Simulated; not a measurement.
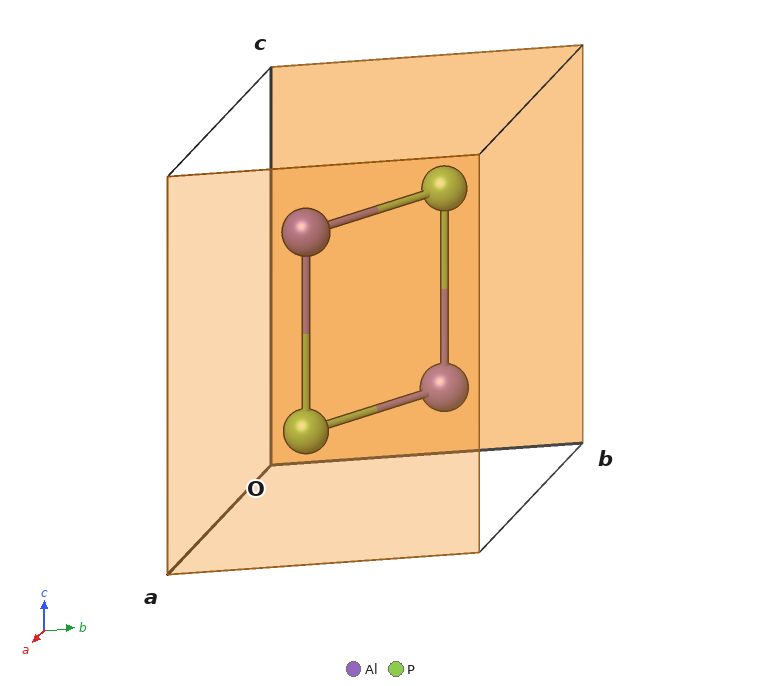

Every member of one family of equally spaced planes, hx + ky + lz = a whole number, that cuts the unit cell is shaded (one member passes through the origin O). Crystal: AlP, the geometry relaxed with the program, DFT, PBE, plane waves, PAW; the starting structure was generated, so it need not be a known form of this composition. Symmetry computed with spglib at a tolerance of 0.002 Å; standard conventional cell.

a = 4.086 Å, b = 4.086 Å, c = 5.502 Å, α = 90.00°, β = 90.00°, γ = 120.00°.

Q: Which (hkl) family is drawn?

A: (1 0 0), in four indices (1 0 −1 0); the opposite sign names the same planes. The member next to the origin meets the axes a at 1, b never, c never.

Q: What is the spacing?

A: d = 3.539 Å.

Q: Which atoms of the cell lie in these planes (within 0.03 Å)?

A: No atom.

Time and hardware: the PBE relaxation behind this (4 atoms in its input) took 83 s (wall time) on 2 threads (processor not recorded). The program was a development build.
